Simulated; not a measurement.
System: SrTiO₃.

How it was computed, with an electronic-structure code: relaxed lattice of one prototype by several density functionals, zero stress, symmetry kept, spin-unpolarised plane waves.

prototype tetragonal perovskite A host; atoms in cell 5; periodic directions 3.

What does the calculation give for the volume per atom by functional? The cases: PBE; r2SCAN; PBEsol.

PBEsol gives 11.805 Å³, r2SCAN 11.956 Å³ and PBE 12.291 Å³. The lattice constant a, in Å, is 3.926 for PBE, 3.904 for r2SCAN and 3.888 for PBEsol. The lattice constant c, in Å, is 3.987 for PBE, 3.923 for r2SCAN and 3.905 for PBEsol.

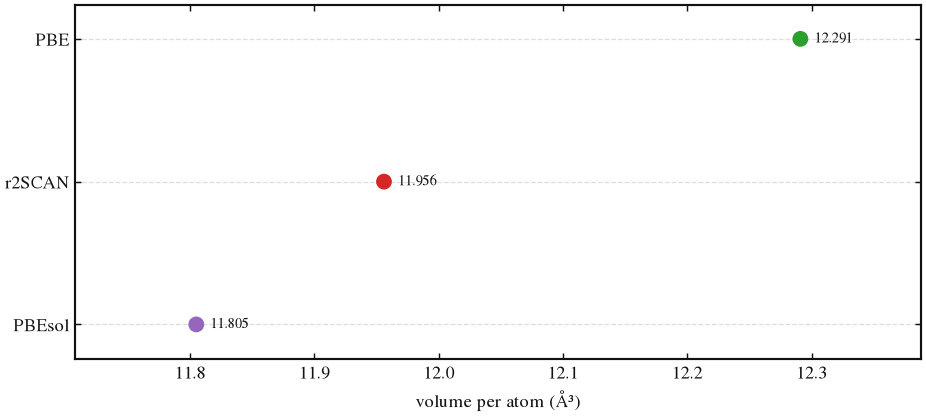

Timing: 3 timed runs behind this (inputs of 5 atoms) took 25 to 36 s of wall time each, on 2 threads of AMD EPYC 7R13 (Zen 3). The machines were shared with other jobs. The program was a development build.
